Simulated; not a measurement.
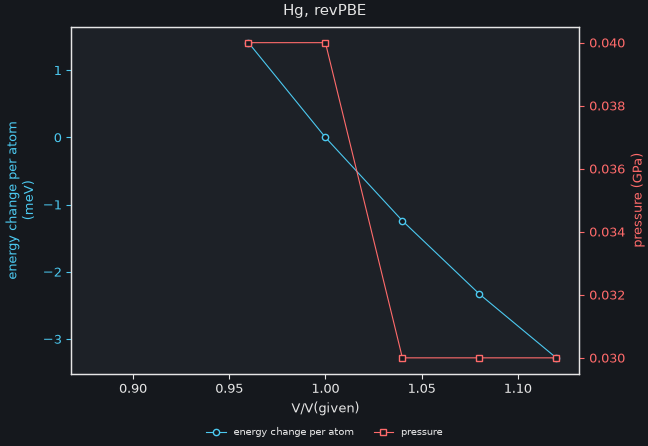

The plot gives the computed energy change per atom and pressure against V/V(given) for Hg, space group Fd-3m (No. 227).

The given structure:
```
CELL_PARAMETERS angstrom
0.00000 5.18797 5.18797
5.18797 0.00000 5.18797
5.18797 5.18797 0.00000
ATOMIC_POSITIONS crystal
Hg 0.12500 0.12500 0.12500
Hg 0.87500 0.87500 0.87500
```

How it was computed, with an electronic-structure code: plane-wave DFT, scalar-relativistic PAW made under PBE with cores redone for the functional, no dispersion; the given relaxed cell is scaled uniformly, energy at zero smearing counts from the unscaled cell, pressure at the given Fermi-Dirac smearing is positive in compression. Level: revPBE, no spin polarisation.

- wave cutoff: 420 eV
- smearing width: 0.1 eV
- k mesh: 6×6×6

V(given) is 139.63 Å³/atom.

The points at V/V(given) 0.88 and 0.92 are left out of the plot. What values does the calculation give there?

```
V/V(given)  energy change per atom (meV)  pressure (GPa)
      0.88                          4.83            0.06
      0.92                          3.02            0.05
```

Limits of the calculation: the volumes run don't bracket the minimum of the energy, so any equilibrium value is extrapolated.

Time and hardware: 7 timed runs behind this (revPBE equation of state; inputs of 2 atoms) took 2 to 4.3 s of wall time each (median 2.6 s), on 2 threads (processor not recorded). The program was a development build.
